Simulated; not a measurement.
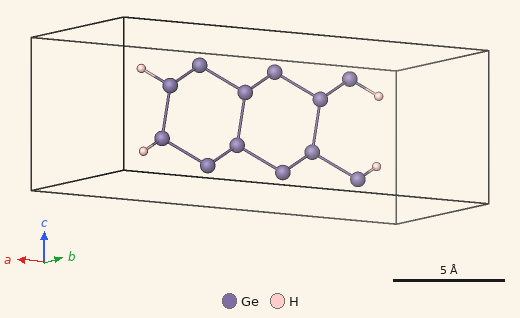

A wire of composition Ge3H, before the relaxation. The picture is a ball-and-stick view of the cell of the calculation, with the vacuum cut short, seen from a free direction.

Case: armchair ribbon, 6 formula units a period, edges capped with H.

Method: DFT PBE, scalar-relativistic, plane waves, PAW.

Input
```yaml
crystal:
  lattice:
    - [21.7, 0.0, 0.0]
    - [0.0, 10.0, 0.0]
    - [0.0, 0.0, 7.0041111412]
  atoms:
    - { symbol: Ge, position: [0.7329392542, 0.4661011537, 0.3333333333] }
    - { symbol: Ge, position: [0.5465878508, 0.4661011537, 0.3333333333] }
    - { symbol: Ge, position: [0.6397635525, 0.4661011537, 0.8333333333] }
    - { symbol: Ge, position: [0.3602364475, 0.4661011537, 0.3333333333] }
    - { symbol: Ge, position: [0.4534121492, 0.4661011537, 0.8333333333] }
    - { symbol: Ge, position: [0.2670607458, 0.4661011537, 0.8333333333] }
    - { symbol: Ge, position: [0.6397635525, 0.5338988463, 0.1666666667] }
    - { symbol: Ge, position: [0.7329392542, 0.5338988463, 0.6666666667] }
    - { symbol: Ge, position: [0.4534121492, 0.5338988463, 0.1666666667] }
    - { symbol: Ge, position: [0.5465878508, 0.5338988463, 0.6666666667] }
    - { symbol: Ge, position: [0.2670607458, 0.5338988463, 0.1666666667] }
    - { symbol: Ge, position: [0.3602364475, 0.5338988463, 0.6666666667] }
    - { symbol: H, position: [0.7919609247, 0.5090472545, 0.2277591879] }
    - { symbol: H, position: [0.2080390753, 0.5090472545, 0.7277591879] }
    - { symbol: H, position: [0.7919609247, 0.4909527455, 0.7722408121] }
    - { symbol: H, position: [0.2080390753, 0.4909527455, 0.2722408121] }
basis:
  ecutwfc: 420
kpoints:
  mp_grid: { grid: [1, 1, 8] }
hamiltonian:
  xc: pbe
scf:
  occupations: { method: gaussian, width: 0.05 }
output:
  forces: true
  stress: true
  eigenvalues: true
  populations: true
  write_density: true
  write_potential: true
  elf: true
  volumetric_format: npy
relax:
  adjacent_minimum: "off"
  f_tol: 0.02
  max_steps: 45
  cell: { fix: [a, b, alpha, beta, gamma], stress_tol: 0.03 }
```

Command:
```bash
dft run input.yaml --threads 4 --pin off --max-ram 11264MiB --backend cpu --events-out ev --progress --plain --runs-dir out
```

### Where does the relaxation end?

Over 3 accepted moves (4 points after the start) the energy falls by 79.7 meV per cell of the calculation. Largest force component: 0.62 eV/Å at the start, 0.014 eV/Å at the end. The SCF was repeated once at an unchanged geometry on a basis and grid sized afresh for the cell, which shifted the energy by 0.1 meV per cell of the calculation at most. The largest moves relative to the structure's centre, 0.079 Å, are those of Ge1, Ge6, Ge8 and Ge11. Largest moves by element: Ge 0.079 Å, H 0.055 Å. Along the periodic axis the drawn cell goes c 7.004 → 7.008 Å (+0.1 %). Some distances before and after: Ge1–Ge8 2.431 → 2.367 Å, Ge1–Ge7 2.431 → 2.403 Å, Ge11–H16 1.540 → 1.564 Å, Ge3–Ge7 2.431 → 2.445 Å. Cost: 3 min on 4 threads of Arm Neoverse N1, with other jobs on the host, peak memory 3.6 GiB.

Final geometry:

```xyz
16
Lattice="21.7000 0.0000 0.0000 0.0000 10.0000 0.0000 0.0000 0.0000 7.0081" Properties=species:S:1:pos:R:3 pbc="T T T"
Ge   15.8346    4.6577    2.3711
Ge   11.8653    4.6626    2.3357
Ge   13.8711    4.6504    5.8364
Ge    7.8289    4.6504    2.3323
Ge    9.8347    4.6626    5.8397
Ge    5.8654    4.6577    5.8751
Ge   13.8711    5.3496    1.1717
Ge   15.8346    5.3423    4.6370
Ge    9.8347    5.3374    1.1684
Ge   11.8653    5.3374    4.6724
Ge    5.8654    5.3423    1.1329
Ge    7.8289    5.3496    4.6757
H    17.1469    5.0621    1.6226
H     4.5531    5.0621    5.1267
H    17.1469    4.9379    5.3854
H     4.5531    4.9379    1.8814
```

The end point in the same view:

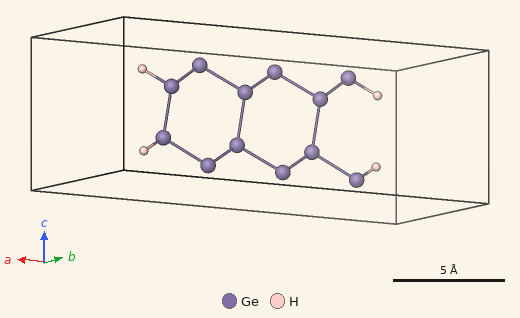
